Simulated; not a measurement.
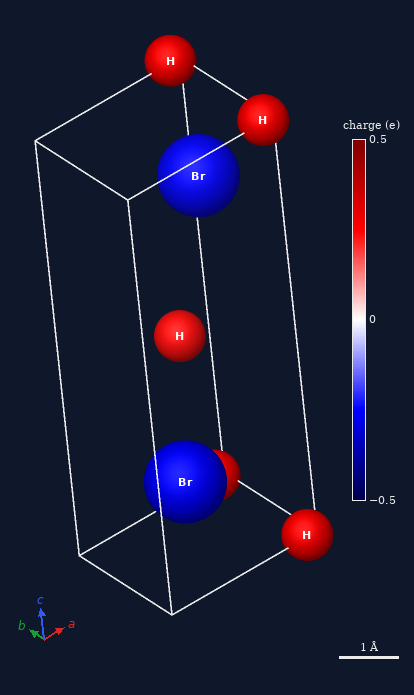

The image is a spheres-only drawing of a crystal, viewed slightly off an axis. The wireframe shows the cell (the run's own, in a reduced setting). The atoms of this HBr cell are coloured by their Bader charge.

Computational set-up: unnamed code, DFT, PAW plane waves, r2SCAN, plane waves to 500 eV, k-points about 0.38 Å⁻¹ apart, Fermi-Dirac smearing of 0.1 eV, no spin polarisation.

Q: Who donates electrons here and who accepts them?

A: Most positive: H; most negative: Br. Charges: about H +0.2 to +0.3 e; Br -0.3 to -0.2 e. Little charge moves, as in a metallic or covalent solid.

The structure is a known structure type with the cell strained and the atoms shaken on purpose; no relaxation was done. A calculation with the program used it as input.

At this level of theory the cell isn't at rest (stretched, at -8 GPa and force components up to 1.8 eV/Å), so its distances can differ from those at equilibrium, the more so the softer the solid.

The run behind this (4 atoms in its input) took 38 s on 2 threads (processor not recorded). The program was a development build.
